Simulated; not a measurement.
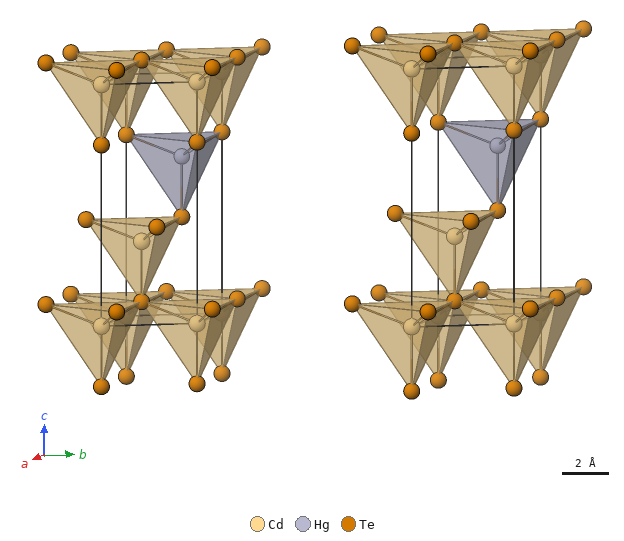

Two geometries of a crystal of Cd$_{2}$HgTe$_{3}$ (a generated structure, set up in P3m1) (coarse preliminary run), drawn at one scale. One is the start of a relaxation, the other its converged end. A polyhedral model of the cell of the calculation, seen slightly off an axis.

Level of theory: DFT PBE, scalar-relativistic, plane waves, PAW. Set-up: plane-wave cutoff 420 eV; k-point mesh 6 × 6 × 2; occupations gaussian; smearing width 0.1 eV; no spin polarisation; cell and atoms relaxed; force threshold 0.04 eV/Å; at most 70 steps.

Which one is relaxed?

Answer. The right one is the relaxed one. Over 3 accepted moves (4 points after the start) the energy falls by 195 meV per atom. Largest force component: 0.16 eV/Å at the start, 0.0085 eV/Å at the end. Pressure: 11.46 GPa at the start and 0.07 GPa at the end. At 1 point the geometry stayed and the basis and grid were re-selected for the new cell (energy shift of 1.2 meV per atom at most each time). The atom that moves furthest relative to the cell is a Te atom (0.013 Å along −c). By element the largest moves are Te 0.013 Å, Cd 0.008 Å. Hg stays in place. Cell: a = b 4.384 → 4.689 Å (+7.0 %), c 10.739 → 11.463 Å (+6.7 %). Volume +22.1 %. Near-neighbour distances that change, for instance: Hg–Te 2.685 → 2.879 Å, Cd–Te 2.685 → 2.869 Å. The space group stays P3m1 (No. 156). The run took 73 s on 1 thread of Arm Neoverse V2, on a shared host, peak memory 0.52 GiB.
